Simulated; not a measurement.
System: Yb, space group P6_3/mmc (No. 194).

Structure:
```
CELL_PARAMETERS angstrom
3.77359 0.00000 0.00000
-1.88679 3.26802 0.00000
0.00000 0.00000 12.35912
ATOMIC_POSITIONS crystal
Yb 0.00000 0.00000 0.00000
Yb 0.00000 0.00000 0.50000
Yb 0.33333 0.66667 0.25000
Yb 0.66667 0.33333 0.75000
```

Method: plane-wave DFT, scalar-relativistic PAW made under PBE with cores redone for the functional, no dispersion; the given relaxed cell is scaled uniformly, energy at zero smearing counts from the unscaled cell, pressure at the given Fermi-Dirac smearing is positive in compression. Level: revPBE, no spin polarisation.

wave cutoff 420 eV; smearing width 0.1 eV; k mesh 11×11×3.

V(given) is 38.10 Å³/atom; the printed pressures vanish at a volume slightly off the minimum of the energy fit, as a finite basis (Pulay stress) and smearing make them.

What does the calculation give for the energy change per atom and pressure against V/V(given)? The V/V(given) takes the values 0.88, 0.92, 0.96, 1.00, 1.04, 1.08, 1.12.

A third-order Birch–Murnaghan fit gives V0 = 37.85 Å³/atom, B0 = 16.2 GPa and B′ = 3.7. The energy change per atom is 29.88 meV at V/V(given) 0.88 and 25.72 meV at 1.12; the lowest computed point is at V/V(given) 1.00 (0.00 meV). The pressure falls from 2.55 GPa at V/V(given) 0.88 to −1.54 GPa at 1.12, and changes sign near 1.00.

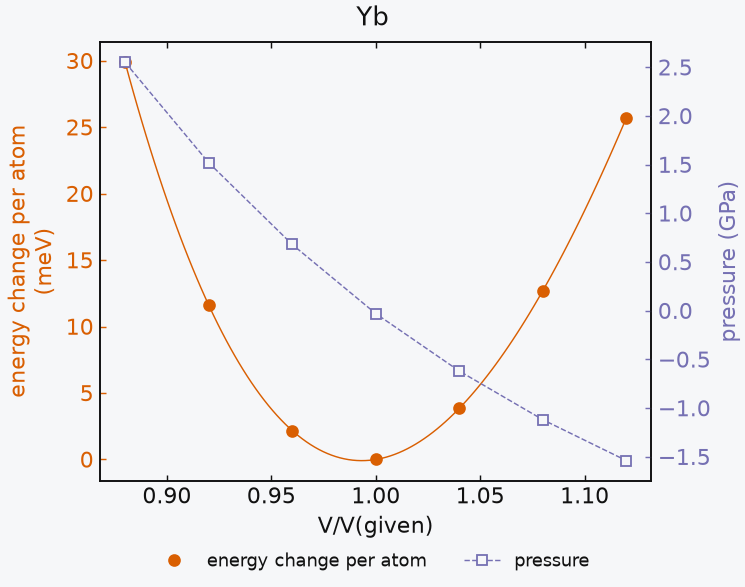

Cost: 7 timed runs behind this (revPBE equation of state; inputs of 4 atoms) took 6.4 to 12 s of wall time each (median 6.8 s), on 2 threads of Intel Xeon Platinum 8488C (Sapphire Rapids). The hosts were shared, so the times are rough. The program was a development build.
